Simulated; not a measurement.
RbGdS₂

```
Rb Gd S
1.0
     4.10761    0.00000    0.00000
    -2.05381    3.55730    0.00000
     0.00000    0.00000   22.92655
Rb Gd S
3 3 6
Direct
  0.33333 0.66667 0.16667
  0.00000 0.00000 0.50000
  0.66667 0.33333 0.83333
  0.00000 0.00000 0.00000
  0.66667 0.33333 0.33333
  0.33333 0.66667 0.66667
  0.00000 0.00000 0.26824
  0.66667 0.33333 0.60158
  0.33333 0.66667 0.93491
  0.66667 0.33333 0.06509
  0.33333 0.66667 0.39842
  0.00000 0.00000 0.73176
```

Space group R-3m; started from the NaFeO2 prototype; Hubbard U of 5 eV on Gd f only; spin-polarised.

Computed with DFT PBE+U, scalar-relativistic, plane waves, PAW.

**What will maps of the valence pseudo-density, electron localisation function and spin density show?**

Gd–S (2.80 Å): the density is about 0.29 e/Å³ at the midpoint; the ELF peaks at about 0.85 in the valence shell of S, 0.8 Å from its nucleus, and drops to about 0.15 between the two atoms; no localised pair shows between them.
Rb–S (3.32 Å): ρ is about 0.09 e/Å³ halfway; the ELF peaks at about 0.85 in the valence shell of S, 0.9 Å from its nucleus, and drops to about 0.05 between the two atoms: a closed-shell, largely ionic contact.
The largest spin moments sit on Gd: +7.0 μB (×3) in one cell of 12 atoms: parallel main moments, as the calculation's own cell holds one site of this kind. The cell of the calculation (4 atoms) carries 7.0 μB of net spin moment.

**Does the calculation give a band gap?**

It is gapped, with a Kohn–Sham gap of 2.0 eV at the computed k-points, an upper bound to the gap of this method.

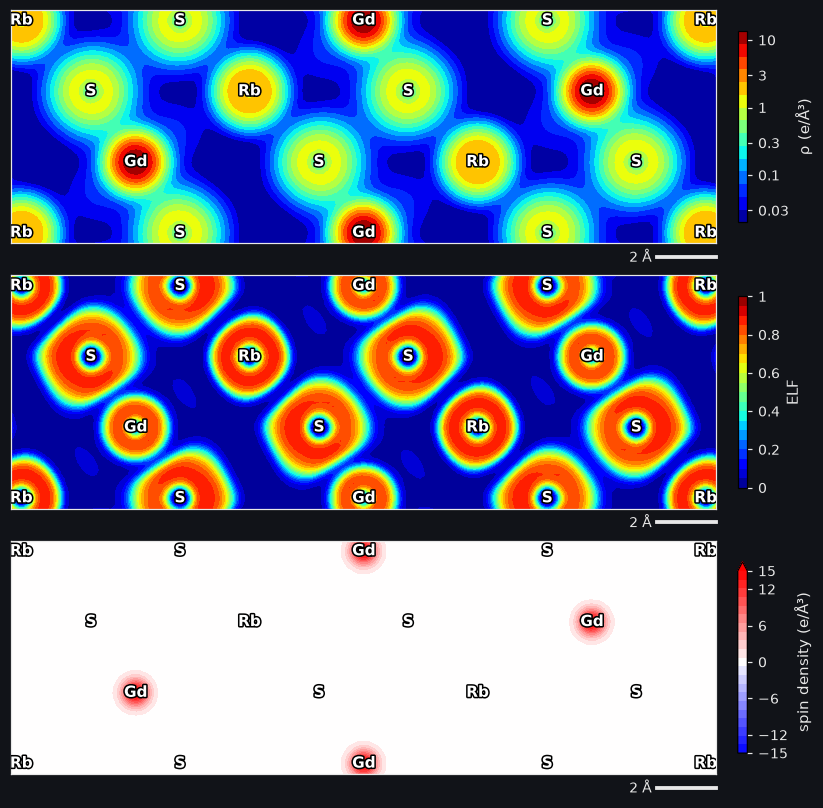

Computed valence pseudo-density, electron localisation function and spin density on the (110) plane of the conventional cell, in this order. 

Core electrons are frozen (PAW), and the valence fields are smoothed inside the atomic spheres.

A run of the PBE+U single point behind this (4 atoms in its input) took 17 s (wall time) on 4 threads of Arm Neoverse V2, with a peak memory of 1.1 GiB. Launch command: `dft run input.yaml --threads 4 --pin off --max-ram 9216MiB --backend cpu --events-out ev --progress --plain --runs-dir out`. The host was shared, and the program was a development build.
